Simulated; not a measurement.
**Mending a single-point calculation on GaP**

System: GaP (P6₃/mmc, 4 atoms in the cell).
Method of run A: DFT, PBE, plane waves, PAW.

The structure was built on a prototype by a generator. The geometry comes from this level: r2SCAN. Text and figures count atoms from 1; the logs count them from 0 in places.

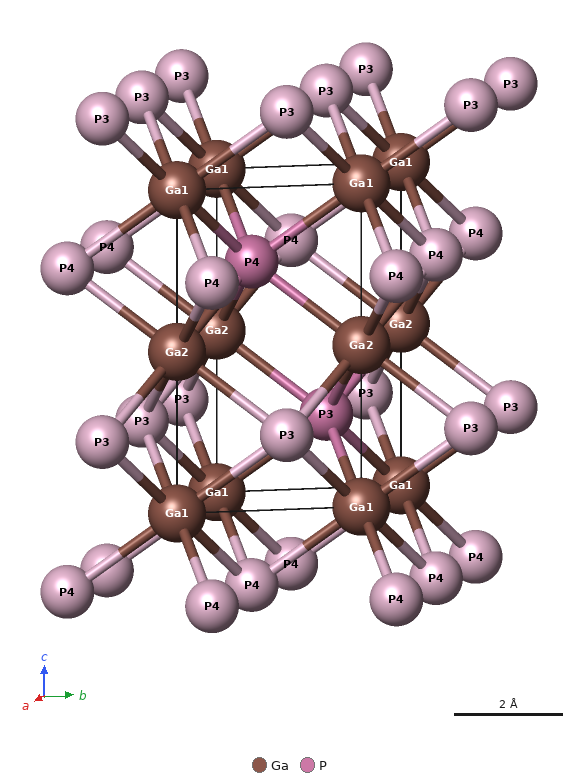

Fig. 1: The structure (ball-and-stick view of the cell of the calculation, seen slightly off an axis; neighbours outside the cell are drawn fainter; atoms are numbered from 1 in the order of the input). An atom can appear more than once, as a periodic image. Near neighbours in the periodic cell (some may lie outside the picture): Ga has 6 P at 2.57 Å; P has 6 Ga at 2.57 Å.

**Input, run A**
```yaml
crystal:
  lattice:
    - [3.5965004571, 0.0, 0.0]
    - [-1.7982502286, 3.1146607606, 0.0]
    - [0.0, 0.0, 6.0305309388]
  atoms:
    - { symbol: Ga, position: [0.0, 0.0, 0.0] }
    - { symbol: Ga, position: [0.0, 0.0, 0.5] }
    - { symbol: P, position: [0.3333333333, 0.6666666667, 0.25] }
    - { symbol: P, position: [0.6666666667, 0.3333333333, 0.75] }
kpoints:
  mp_grid: { grid: [6, 6, 4] }
hamiltonian:
  xc: pbe
scf:
  occupations: { method: fermi_dirac, width: 0.02 }
  n_extra_bands: 5
  mixing: { beta: -0.3 }
  max_iter: 79
output:
  forces: true
  stress: true
  eigenvalues: true
```

Launched with:
```bash
dft run input.yaml --threads 4 --pin off --max-ram 3686MiB --backend cpu --events-out ev --progress --plain --runs-dir out
```

Hardware: 4 threads of Arm Neoverse N1, 60 GiB of memory available, shared host.

**Output (run A)**
```
Error: invalid value for `scf.mixing.beta`: must be finite and in (0, 1]; got -0.3
```

**What went wrong, and how is the input to be mended?**

Some settings of this run were drawn to be unusual or wrong. The program refused the input: “invalid value for `scf.mixing.beta`: must be finite and in (0, 1]; got -0.3”

A run of the same system that converges differs from this input as follows (lines with − go, lines with + come):
```diff
-  mixing: { beta: -0.3 }
-  max_iter: 79
```

**Output, shortened to warnings, some set-up lines, iterations and results (run B)**
```
Basis set: ecut = 420 eV, 1293 PW (Γ), exchange–correlation on 50×50×90 points (8 copies of the dense FFT grid, shifted against one another)
Symmetry: 24 space group operations
k-points: 21 of 144
Initial density: superposition of atomic densities (neutral atoms: chi_scale 0, normalization atom), corrected by the library's trained network
[...]
SCF iter   1: F=—  HF=-9077.308621 eV  |F-HF|=—  |Δ(HF+E_count)|=         —  Δρ=4.44e-3  dr2=1.93e-2  ethr=1.77e-3  ⟨swp⟩=7.0  Hψ=2498  notcnv=0
SCF iter   2: F=—  HF=-9077.303243 eV  |F-HF|=—  |Δ(HF+E_count)|=   5.38e-3  Δρ=2.53e-3  dr2=4.57e-3  ethr=5.36e-5  ⟨swp⟩=2.9  Hψ=1065  notcnv=0  defer=13
SCF iter   3: F=—  HF=-9077.302865 eV  |F-HF|=—  |Δ(HF+E_count)|=   3.78e-4  Δρ=1.17e-3  dr2=6.09e-4  ethr=1.27e-5  ⟨swp⟩=2.0  Hψ=940  notcnv=0  defer=13
SCF iter   4: F=—  HF=-9077.302193 eV  |F-HF|=—  |Δ(HF+E_count)|=   6.72e-4  Δρ=4.13e-4  dr2=4.82e-5  ethr=1.69e-6  ⟨swp⟩=2.0  Hψ=887  notcnv=0  defer=13
SCF iter   5: F=—  HF=-9077.302186 eV  |F-HF|=—  |Δ(HF+E_count)|=   6.51e-6  Δρ=1.40e-4  dr2=1.09e-5  ethr=1.34e-7  ⟨swp⟩=2.0  Hψ=829  notcnv=0  defer=13
SCF iter   6: F=—  HF=-9077.302183 eV  |F-HF|=—  |Δ(HF+E_count)|=   2.96e-6  Δρ=5.63e-5  dr2=1.62e-6  ethr=3.02e-8  ⟨swp⟩=2.6  Hψ=833  notcnv=0  defer=13
SCF iter   7: F=—  HF=-9077.302183 eV  |F-HF|=—  |Δ(HF+E_count)|=   2.44e-7  Δρ=1.85e-5  dr2=1.31e-7  ethr=4.50e-9  ⟨swp⟩=2.0  Hψ=835  notcnv=0  defer=13
SCF iter   8: F=-9077.302183 eV  HF=-9077.302183 eV  |F-HF|=1.12e-9  |Δ(HF+E_count)|=   7.78e-8  Δρ=1.16e-6  dr2=1.08e-9  ethr=2.78e-10  ⟨swp⟩=7.1  Hψ=2252  notcnv=0
SCF 1 converged in 8 iterations: F = -9077.302183 eV  dr2 = 1.08e-9
SCF converged after 8 iterations
Free energy (F): -9077.302183 eV
Harris-Foulkes:  -9077.302183 eV  (|F-HF|=1.12e-9)
Internal energy: -9077.297339 eV  (E = F + TS)
E sigma→0 (E₀):  -9077.299761 eV
Entropy (-TS):   -0.004844 eV (-1.211 meV/atom)
Fermi energy:    9.690373 eV
--- Per-component energies (eV) ---
  E_band       = -34.009903
  E_kinetic    = 371.602251
  E_local      = -3996.968274  (includes V_loc(G=0)·N_el)
  E_nonlocal   = 918.353251
  E_hartree    = 1875.071664
  E_xc         = -261.092334
  E_vxc        = -237.600061  (∫ρ·V_xc dr)
  E_paw        = -5117.507985  (= ΣΔE_a)
  E_vpaw       = -839.542608  (= ΣTr[D̂ρ^β])
  E_aug_tail   = -0.000236  (compensation charges beyond the density's cutoff)
  E_ewald      = -2866.755675
  E_smearing   = -0.004844  (= −TS)
  E_closure    = -0.000000  (closes the sum)
  Σ components = -9077.302183   (vs F -9077.302183, Δ=0.00e0)
--- Forces (eV/Å), atoms counted from 1 ---
  atom   1  Ga    -0.00000000    -0.00000000    -0.00000000
  atom   2  Ga    -0.00000000    -0.00000000     0.00000000
  atom   3  P      0.00000000     0.00000000     0.00000000
  atom   4  P     -0.00000000    -0.00000000     0.00000000
  max |Σ_I F_I| component: 5.55e-17 eV/Å
--- Stress (GPa, compression-positive) ---
        1.342732       0.000000      -0.000000
        0.000000       1.342732       0.000000
       -0.000000       0.000000       5.091615
  P = ⅓ Tr σ = 2.5924 GPa (25.924 kbar)
```

**The two runs side by side**

```tsv
quantity	run A	run B
outcome	refused	converged
free energy per atom (eV)	–	−2269.3255
gap on the mesh (eV)	–	0.00
pressure (GPa)	–	2.59
volume per atom (Å³)	–	16.89
largest force (eV/Å)	–	0.000
SCF iterations	–	8
irreducible k-points	–	21
plane waves at Γ	–	1293
```
